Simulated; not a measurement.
System: NaAu₂.

```
Na Au
1.0
     2.96449    0.00000    0.00000
    -1.48224    2.56732    0.00000
     0.00000    0.00000    7.46084
Na Au
1 2
Direct
  0.00000 0.00000 0.00000
  0.33333 0.66667 0.33130
  0.66667 0.33333 0.66870
```

Space group P-3m1; a structure generated by program, which may or may not match a known phase; computed without spin polarisation.

Theory: DFT PBE, scalar-relativistic, plane waves, PAW.

Q: What can the converged valence pseudo-density and electron localisation function tell about the bonding?

A: Na–Au (3.01 Å): the density is about 0.15 e/Å³ at the midpoint; the ELF is about 0.30 at the midpoint: no shared electron pair shows on this line.

Q: Metal or insulator at this level of theory?

A: It has no gap at the Fermi level at this level of theory.

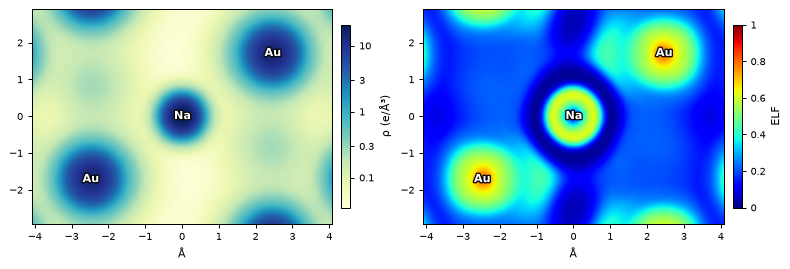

Computed valence pseudo-density and electron localisation function on the (110) plane of the conventional cell, in this order. 

In a PAW calculation such maps are meaningful between the atoms, not at the nuclei.

Time and hardware: the PBE cell relaxation behind this (3 atoms in its input) took 75 s of wall time on one thread of Arm Neoverse V2, with a peak memory of 0.52 GiB. The host was shared, so the time is rough. The program was a development build.
